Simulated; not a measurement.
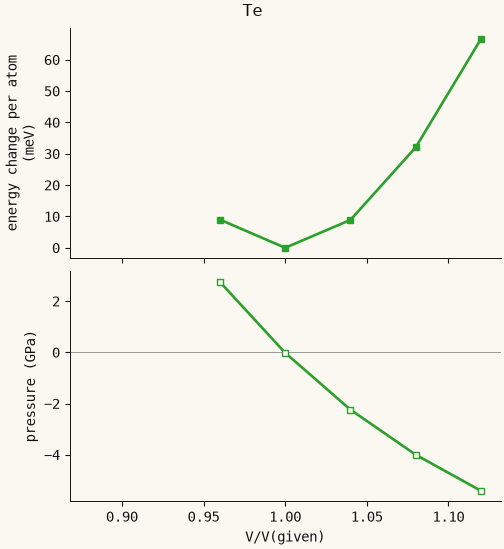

The picture above shows the energy change per atom and pressure against V/V(given) for Te, space group P6_3/mmc (No. 194).

Cell as given: a = 3.888 Å, b = 3.888 Å, c = 4.403 Å, α = 90.00°, β = 90.00°, γ = 120.00°; 2 atoms.

How it was computed, with an electronic-structure code: plane-wave DFT, scalar-relativistic PAW made under PBE with cores redone for the functional, no dispersion; the given relaxed cell is scaled uniformly, energy at zero smearing counts from the unscaled cell, pressure at the given Fermi-Dirac smearing is positive in compression. Level: LDA, no spin polarisation.

```tsv
setting	value
wave cutoff	420 eV
smearing width	0.1 eV
k mesh	11×11×8
```

V(given) is 28.83 Å³/atom.

The points at V/V(given) 0.88 and 0.92 are left out of the plot. What values does the calculation give there?

| V/V(given) | energy change per atom (meV) | pressure (GPa) |
| --- | --- | --- |
| 0.88 | 99.83 | 10.59 |
| 0.92 | 40.37 | 6.23 |

Time and hardware: 7 timed runs behind this (inputs of 2 atoms) took 2.4 to 4 s of wall time each (median 2.8 s), on 2 threads of Arm Neoverse V1. The hosts were shared, so the times are rough. The program was a development build.
